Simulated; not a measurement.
# Ir(111) / 3 layers Zn(0001) / Ir(111): resistance against film thickness

How does the resistance across the layers grow with the film in Ir(111) / 3 layers Zn(0001) / Ir(111)?

Calculated with an electronic-structure code; plane-wave DFT, LDA, PAW files; ballistic transport by layer matching (Landauer), zero bias.

## 1. Set-up

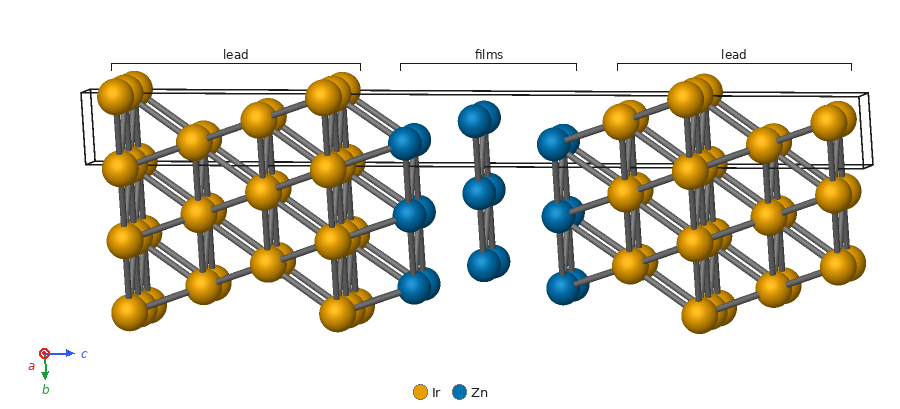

Start, viewed from the side, with the c axis across the page; iridium orange, zinc blue. 2×3×1 cells are drawn. Some periodic images of atoms are drawn too.

The cell holds 11 atoms: 8 Ir and 3 Zn. Its edges and angles: a = 2.715 Å, b = 2.715 Å, c = 24.882 Å, α = 90.0°, β = 90.0°, γ = 120.0°. It derives from Ir and Zn. Regions: lead, 8 atoms (8 Ir); films, 3 atoms (3 Zn). The structure is stacked along c, and the current runs across the ab planes.

## 2. With 3 layers

The film is laid into the lead at the lead's in-plane lattice, and the cell closes on the lead's own image. The mesh across the current, 30×30, is finer than the density's, because channels open and close sharply across the zone. Energies from -1 to 1 eV in steps of 0.036 eV cover the slope of the Fermi function at 300 K, so the program can form a conductance.

input.yaml reads:

```yaml
crystal:
  lattice:
    - [2.7148657757, 0.0, 0.0]
    - [-1.3574328878, 2.3511427296, 0.0]
    - [0.0, 0.0, 24.8823310225]
  atoms:
    - { symbol: Ir, position: [0.0, 0.0, 0.0445432267] }
    - { symbol: Ir, position: [0.3333333333, 0.6666666667, 0.1336296801] }
    - { symbol: Ir, position: [0.6666666667, 0.3333333333, 0.2227161335] }
    - { symbol: Ir, position: [0.0, 0.0, 0.311802587] }
    - { symbol: Zn, position: [0.3333333333, 0.6666666667, 0.4042305424] }
    - { symbol: Zn, position: [0.6666666667, 0.3333333333, 0.5] }
    - { symbol: Zn, position: [0.3333333333, 0.6666666667, 0.5957694576] }
    - { symbol: Ir, position: [0.6666666667, 0.3333333333, 0.688197413] }
    - { symbol: Ir, position: [0.0, 0.0, 0.7772838665] }
    - { symbol: Ir, position: [0.3333333333, 0.6666666667, 0.8663703199] }
    - { symbol: Ir, position: [0.6666666667, 0.3333333333, 0.9554567733] }
kpoints:
  mp_grid: { grid: [16, 16, 1] }
hamiltonian:
  xc: lda
scf:
  occupations: { method: fermi_dirac, width: 0.1 }
output:
  transmission: { leads: [[0, 1]], kmesh: [30, 30], e_range: [-1.0, 1.0], de: 0.036 }
  write_potential: true
  write_density: true
  volumetric_format: npy
  elf: true
```

Command:

```bash
dft run input.yaml --threads 4 --pin off --max-ram 8192MiB --backend cpu --events-out ev --progress --plain --runs-dir out
```

Numbers of over 12 decimals in the logs are rounded to 6 here.

The program printed:

```text
Engine: dft, aarch64-unknown-linux-gnu
Pseudopotentials: kind: paw
Pseudopotential: Ir, paw, valence charge 17, recommended cutoff 420 eV (normal), Ir.paw
Pseudopotential: Zn, paw, valence charge 12, recommended cutoff 420 eV (normal), Zn.paw
Functional definition: SPW92
  exchange = slater_x
  correlation = pw_c
Crystal: 11 atoms, lattice volume = 158.825 Å³
Basis set: ecut = 420 eV, 3125 PW (Γ)
Bands: 104, of which v1, the nominal top of the filled ones, is band 86 counted from 1 (85 counted from 0)
Symmetry: 6 space group operations
Space group: P3m1 (ITA 156), of the structure as read, at distance tolerance 5.4e-5 Å
k-points: 30 of 256 (time reversal used)
Non-local potential: Ir, projectors of the file, l = 0: 3, l = 1: 2, l = 2: 2, l = 3: 1
Non-local potential: Zn, projectors of the file, l = 0: 2, l = 1: 2, l = 2: 3, l = 3: 1
PAW form: soft (Blöchl's): semilocal exchange-correlation on the pseudo side does not see the compensation charge
PAW frozen core: Ir, regenerated for the run's functional, and the local potential with it (the file was generated under x = pbe(κ = 0.804, μ = 0.219515), c = pbe(β = 0.066725))
PAW frozen core: Zn, regenerated for the run's functional, and the local potential with it (the file was generated under x = pbe(κ = 0.804, μ = 0.219515), c = pbe(β = 0.066725))
PAW one-centre angular grid: Ir, 590 points (default); XC on 64 Gauss nodes
PAW one-centre angular grid: Zn, 590 points (default); XC on 64 Gauss nodes
Initial density: superposition of atomic densities (neutral atoms: chi_scale 0, normalization atom), corrected by the library's trained network
Initial wavefunctions: pseudopotential atomic-orbital guess
Functional: x = slater, c = lda
SCF iter   1: F=—  HF=-103045.902052 eV  |F-HF|=—  |Δ(HF+E_count)|=         —  Δρ=1.31e-2  dr2=1.21e1  ethr=1.77e-3  ⟨swp⟩=5.4  Hψ=10857  notcnv=0  defer=39
preconditioner: auto → Kerker (q_TF=auto, 2.765 Å⁻¹)  [metal: Δε(μ)=0.015 eV  Ē_g=8.384 eV  σ=0.100 eV  W_gap=0.04  n_scr=50 (ndim 8)  ℏωp=30.6 eV  f_vac=0.000  D(μ)=8.62/eV (n_scr^D=102)]
SCF iter   2: F=—  HF=-103045.846682 eV  |F-HF|=—  |Δ(HF+E_count)|=   5.54e-2  Δρ=7.21e-3  dr2=5.34e0  ethr=1.77e-3  ⟨swp⟩=1.1  Hψ=3605  notcnv=0  defer=32
SCF iter   3: F=—  HF=-103045.801834 eV  |F-HF|=—  |Δ(HF+E_count)|=   4.48e-2  Δρ=1.93e-3  dr2=1.71e-1  ethr=1.77e-3  ⟨swp⟩=1.0  Hψ=3028  notcnv=0  defer=32
SCF iter   4: F=—  HF=-103045.800415 eV  |F-HF|=—  |Δ(HF+E_count)|=   1.42e-3  Δρ=2.04e-3  dr2=1.27e-2  ethr=9.92e-5  ⟨swp⟩=2.0  Hψ=4338  notcnv=0  defer=57
SCF iter   5: F=—  HF=-103045.797565 eV  |F-HF|=—  |Δ(HF+E_count)|=   2.85e-3  Δρ=3.63e-4  dr2=2.79e-3  ethr=7.36e-6  ⟨swp⟩=2.0  Hψ=4168  notcnv=0  defer=55
SCF iter   6: F=—  HF=-103045.797516 eV  |F-HF|=—  |Δ(HF+E_count)|=   4.96e-5  Δρ=1.15e-4  dr2=4.57e-4  ethr=1.62e-6  ⟨swp⟩=1.0  Hψ=3031  notcnv=0  defer=55
SCF iter   7: F=—  HF=-103045.797508 eV  |F-HF|=—  |Δ(HF+E_count)|=   7.42e-6  Δρ=3.67e-5  dr2=2.90e-5  ethr=2.66e-7  ⟨swp⟩=1.0  Hψ=3031  notcnv=0  defer=55
SCF iter   8: F=—  HF=-103045.797493 eV  |F-HF|=—  |Δ(HF+E_count)|=   1.58e-5  Δρ=2.45e-5  dr2=5.89e-6  ethr=1.69e-8  ⟨swp⟩=2.0  Hψ=3404  notcnv=0  defer=55
SCF iter   9: F=—  HF=-103045.797492 eV  |F-HF|=—  |Δ(HF+E_count)|=   3.59e-7  Δρ=1.35e-5  dr2=1.29e-6  ethr=3.42e-9  ⟨swp⟩=2.0  Hψ=3636  notcnv=0  defer=55
SCF iter  10: F=—  HF=-103045.797492 eV  |F-HF|=—  |Δ(HF+E_count)|=   1.27e-7  Δρ=3.54e-6  dr2=3.57e-7  ethr=7.49e-10  ⟨swp⟩=2.0  Hψ=3590  notcnv=0  defer=55
SCF iter  11: F=-103045.797492 eV  HF=-103045.797492 eV  |F-HF|=1.60e-8  |Δ(HF+E_count)|=   4.76e-9  Δρ=8.42e-7  dr2=1.67e-8  ethr=5.81e-11  ⟨swp⟩=8.3  Hψ=7561  notcnv=0
SCF 1 converged in 11 iterations: F = -103045.797492 eV  dr2 = 1.67e-8
  greatest PAW one-centre occupation: 1.000 electrons in one spin orbital (limit 2), on the Ir atom at site 9 (counted from 0), in its partial waves of l = 0
transmission: 375 of 3731 steps passed
transmission: 748 of 3731 steps passed
[...]
transmission: 3731 of 3731 steps passed
SCF converged after 11 iterations
Free energy (F): -103045.797492 eV
Harris-Foulkes:  -103045.797492 eV  (|F-HF|=1.60e-8)
Internal energy: -103045.504578 eV  (E = F + TS)
E sigma→0 (E₀):  -103045.651035 eV
Entropy (-TS):   -0.292915 eV (-26.629 meV/atom)
Fermi energy:    21.151904 eV
--- Per-component energies (eV) ---
  E_band       = -774.926020
  E_kinetic    = 5382.157660
  E_local      = -23862.061506  (includes V_loc(G=0)·N_el)
  E_nonlocal   = 2479.644606
  E_hartree    = 10437.227101
  E_xc         = -2539.494359
  E_vxc        = -2561.556402  (∫ρ·V_xc dr)
  E_paw        = -76887.322614  (= ΣΔE_a)
  E_vpaw       = -3087.560232  (= ΣTr[D̂ρ^β])
  E_aug_tail   = -0.000742  (compensation charges beyond the density's cutoff)
  E_ewald      = -18063.618965
  E_core_change = 7.964241  (= ΣΔE_core)
  E_smearing   = -0.292915  (= −TS)
  E_closure    = 0.000000  (closes the sum)
  Σ components = -103045.797492   (vs F -103045.797492, Δ=0.00e0)
--- Band table (eV; the first three rows and the last of 30) ---
  k-point 0: bands = [... 82 lower, 19.8640, 19.8640, 19.8933, 19.8933, 19.9604, 19.9604, 20.1732, 20.1732, ... 14 higher]
  k-point 1: bands = [... 82 lower, 19.5521, 19.5704, 19.8113, 19.8428, 20.0122, 20.0549, 20.2278, 20.2848, ... 14 higher]
  k-point 2: bands = [... 82 lower, 19.1947, 19.2666, 19.5408, 19.6586, 19.9448, 20.0377, 20.3183, 20.5181, ... 14 higher]
  k-point 29: bands = [... 82 lower, 21.1042, 21.3788, 21.5307, 21.6039, 21.6603, 21.8280, 21.9352, 22.1902, ... 14 higher]
--- Transmission ---
  basis      : 55 plane waves across, 41 finite elements along
  points     : 91, standing for a mesh of 30 x 30
  filling    : by the input's occupations and mesh, since the crystals that have channels conduct as metals do. If one of these is a semiconductor, that mesh has misplaced its level
  energies   : 56 from -1.000000 to 0.980000 eV about the Fermi level, 0.036000 eV apart; the leads are filled to 0.000000 eV, and channels, transmission and decay are at 0.008000 eV
  crystal 0  : Ir1, at the sites [0, 1], period 2.2167 Å, over 17.73 Å; its Hamiltonian steps by up to 18.6 meV
    offset         : up to 0.0000 Å between an atom of the period and one for which it stands
    filled         : 5.0 meV under the level at which it is neutral
    channels       : 1.575556e0 a spin
    conductance    : 1.9383e15 S/m² at 300 K; may be off by some 0.0 % by where its bands' edges are placed, 6.2 % from the k-mesh, 0.1 % from the distance to neutral
    slowest decay  : 0.0330 /Å at (0.3333, 0.3333)
  junction   : crystal 0 to crystal 0, 0.70 to 23.36 Å
    transmission   : 6.527381e-1 a spin
    conductance    : 7.9598e14 S/m² at 300 K (7.1902e14 on every other point, 7.9519e14 on every other energy)
    error estimate : 0.1 % from the energy spacing and 0.3 % from band edges of the leads and from resonances (wavevectors taken as independent; lower de), 6.6 % from the k-mesh, 14.0 % from the steps of its leads' Hamiltonians or their offsets (lay more layers), 0.1 % from the distance to neutral
    resistance     : 7.4032e-4 Ω µm² beyond half of each lead's own
```

Run time: 1.9 min. Hardware: 4 threads of Arm Neoverse V1, shared host; peak memory 0.79 GiB.

Numbers from this step:

```
free energy                                                                : -103045.7975 eV
energy at zero smearing                                                    : -103045.6510 eV
Fermi energy                                                               : 21.15 eV
cell area                                                                  : 6.383 Å²
step of the lead's potential                                               : 18.6 meV
ballistic conductance of the lead                                          : 1.94e15 S/m²
estimated errors of the lead's conductance                                 : 0, 6.2, 0.1 % (band edges, k-mesh, distance from neutral)
lead conductance per cell                                                  : 1.597 G₀
conductance of the junction                                                : 7.96e14 S/m²
junction conductance per cell                                              : 0.6557 G₀
estimated errors of the junction's conductance                             : 0.1, 0.3, 6.6, 14, 0.1 % (energy step, band edges, k-mesh, leads' steps, distance from neutral)
area resistance that the stack adds (contact term taken off, spin by spin) : 0.7403 fΩ m²
```

Per spin. Table of transmission, zone mean by energy, zero at the Fermi level:

```
energy (eV)  transmission, zone mean
     -1.000                    0.516
     -0.784                    0.437
     -0.604                    0.506
     -0.460                    0.545
     -0.388                    0.525
     -0.208                    0.562
      0.008                    0.653
      0.188                    0.666
      0.404                    0.735
      0.512                    0.745
      0.584                    0.736
      0.800                    0.690
```

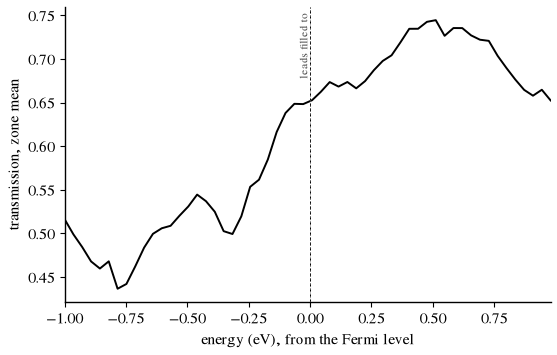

Transmission, zone mean against energy.

Per spin. The open channels, zone mean, lead by energy, zero at the Fermi level:

```
energy (eV)  open channels, zone mean, lead
     -1.000                            1.56
     -0.784                            1.46
     -0.604                            1.54
     -0.388                            1.47
     -0.208                            1.56
      0.008                            1.58
      0.188                            1.65
      0.404                            1.76
      0.584                            2.03
      0.800                            1.95
```

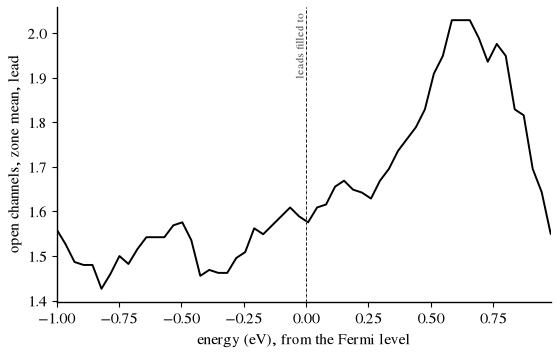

Open channels, zone mean, lead against energy.

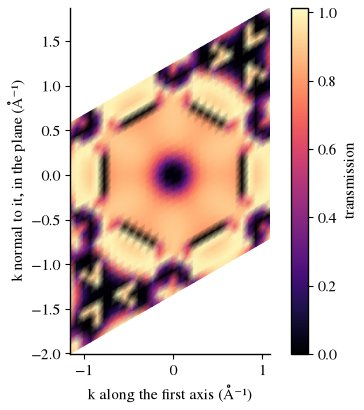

Transmission over k1 and k2. At 0.0080 eV from the Fermi level.

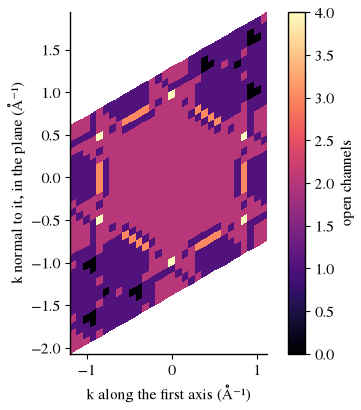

Open channels over k1 and k2. At 0.0080 eV from the Fermi level.

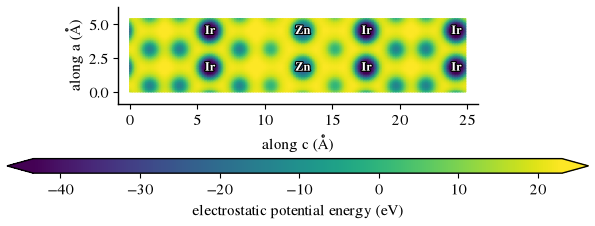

Electrostatic potential energy in the ca plane at fractional y = 0.333, with atoms of Ir and Zn within 0.2 Å of it. With pseudopotentials it is smooth inside the atoms' cores, unlike the true potential.

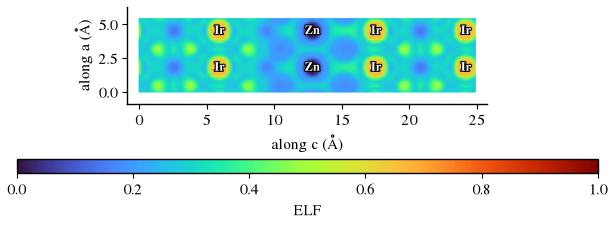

ELF in the ca plane at fractional y = 0.333, with atoms of Ir and Zn within 0.2 Å of it. It is the smooth field of the valence electrons, not physical close to the nuclei.

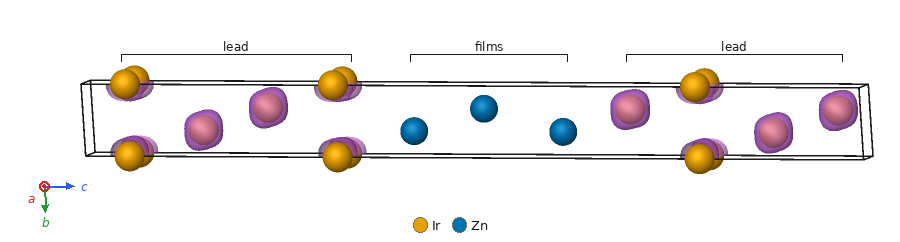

Surface of ELF = 0.62.

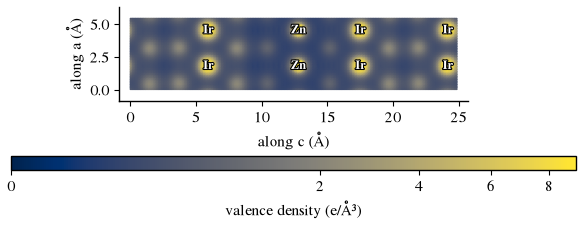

Valence density in the ca plane at fractional y = 0.333, with atoms of Ir and Zn within 0.2 Å of it. It is the smooth field of the valence electrons, not physical close to the nuclei. The colour scale is stretched toward low values.

The lead's potential steps by 19 meV from period to period, small in itself. The program estimates the junction's conductance to 6.6 % from the k-mesh, 0.1 % from the leads' distance from neutral and 14 % from their steps.

By hand: 1/G − 1/G_lead = 1/0.7960 − 1/1.938 = 0.740 fΩ m² with G in 10¹⁵ S/m².

## 3. With 5 layers, film layers 5

The stack now holds 5 film layers; the k-mesh follows the cell, and the energies span -0.27 to 0.27 eV.

System of this step: Ir(111) / 5 layers Zn(0001) / Ir(111). The cell holds 13 atoms: 8 Ir and 5 Zn. Cell: a = 2.715 Å, b = 2.715 Å, c = 29.648 Å, α = 90.0°, β = 90.0°, γ = 120.0°. It derives from Ir and Zn. Regions: lead, 8 atoms (8 Ir); films, 5 atoms (5 Zn). The structure is stacked along c, and the current runs across the ab planes.

input.yaml reads:

```yaml
crystal:
  lattice:
    - [2.7148657757, 0.0, 0.0]
    - [-1.3574328878, 2.3511427296, 0.0]
    - [0.0, 0.0, 29.648265712]
  atoms:
    - { symbol: Ir, position: [0.0, 0.0, 0.0373829391] }
    - { symbol: Ir, position: [0.3333333333, 0.6666666667, 0.1121488173] }
    - { symbol: Ir, position: [0.6666666667, 0.3333333333, 0.1869146955] }
    - { symbol: Ir, position: [0.0, 0.0, 0.2616805738] }
    - { symbol: Zn, position: [0.3333333333, 0.6666666667, 0.3392508103] }
    - { symbol: Zn, position: [0.6666666667, 0.3333333333, 0.4196254051] }
    - { symbol: Zn, position: [0.3333333333, 0.6666666667, 0.5] }
    - { symbol: Zn, position: [0.6666666667, 0.3333333333, 0.5803745949] }
    - { symbol: Zn, position: [0.3333333333, 0.6666666667, 0.6607491897] }
    - { symbol: Ir, position: [0.6666666667, 0.3333333333, 0.7383194262] }
    - { symbol: Ir, position: [0.0, 0.0, 0.8130853045] }
    - { symbol: Ir, position: [0.3333333333, 0.6666666667, 0.8878511827] }
    - { symbol: Ir, position: [0.6666666667, 0.3333333333, 0.9626170609] }
kpoints:
  mp_grid: { grid: [16, 16, 1] }
hamiltonian:
  xc: lda
scf:
  occupations: { method: fermi_dirac, width: 0.1 }
output:
  transmission:
    leads: [[0, 1]]
    kmesh: [30, 30]
    e_range: [-0.27, 0.27]
    de: 0.036
  write_potential: true
  write_density: true
  volumetric_format: npy
```

The program printed:

```text
[...]
Crystal: 13 atoms, lattice volume = 189.246 Å³
Basis set: ecut = 420 eV, 3717 PW (Γ)
Bands: 118, of which v1, the nominal top of the filled ones, is band 98 counted from 1 (97 counted from 0)
Symmetry: 6 space group operations
[...]
k-points: 30 of 256 (time reversal used)
[...]
--- Transmission ---
  basis      : 55 plane waves across, 47 finite elements along
  points     : 91, standing for a mesh of 30 x 30
[...]
filled         : 4.5 meV under the level at which it is neutral
    channels       : 1.595556e0 a spin
[...]
slowest decay  : 0.0773 /Å at (0.4000, 0.1667)
  junction   : crystal 0 to crystal 0, 0.70 to 28.13 Å
    transmission   : 6.171712e-1 a spin
[...]
resistance     : 8.0793e-4 Ω µm² beyond half of each lead's own
[key lines of the parts left out:]
SCF converged after 11 iterations
Free energy (F): -109538.187744 eV
Fermi energy:    19.468415 eV
```

Elapsed: 73 s, on 4 threads; peak memory 1 GiB.

Numbers from this step:

```yaml
free_energy: -109538.1877 eV
energy_at_zero_smearing: -109538.0344 eV
fermi_energy: 19.47 eV
step_of_the_lead_s_potential: 18.2 meV
conductance_of_the_junction: 7.56e14 S/m²
junction_conductance_per_cell: 0.6224 G₀
estimated_errors_of_the_junction_s_conductance: 0, 0.6, 7.2, 12.2, 0 % (energy step, band edges, k-mesh, leads' steps, distance from neutral)
area_resistance_that_the_stack_adds_contact_term_taken_off_spin_by_spin: 0.8079 fΩ m²
```

Per spin. The transmission, zone mean by energy, zero at the Fermi level:

```
energy (eV)  transmission, zone mean
     -0.270                    0.560
     -0.234                    0.563
     -0.198                    0.564
     -0.162                    0.564
     -0.126                    0.591
     -0.090                    0.601
     -0.054                    0.633
     -0.018                    0.625
      0.018                    0.617
      0.054                    0.618
      0.090                    0.637
      0.126                    0.626
      0.162                    0.644
      0.198                    0.632
      0.234                    0.632
      0.270                    0.636
```

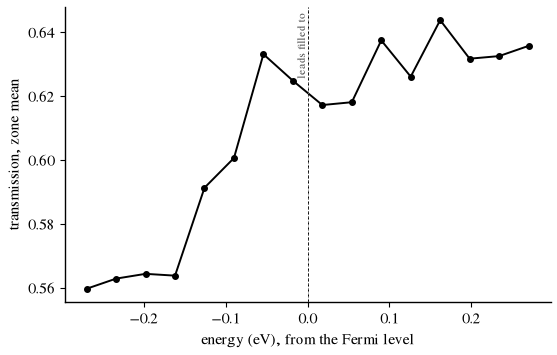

Transmission, zone mean, plotted against energy.

The conductance of the junction is 7.6e14 S/m², 5.1 % under the 8.0e14 S/m² of the last finished run, within the error estimates, leads' steps apart, of 6.6 and 7.2 %. The estimate from the leads' steps, 12 %, is larger still.

[end of part 1 of 3]

[Logs are printed without paths, hosts, clocks, repeated set-up lines and the standing remarks that a program may print on its own settings, such as how far it seeks lower states.]

[Hosts, paths, dates, database ids (printed as entryN), source tags and the programs' standing remarks are cut or masked in the printed files.]
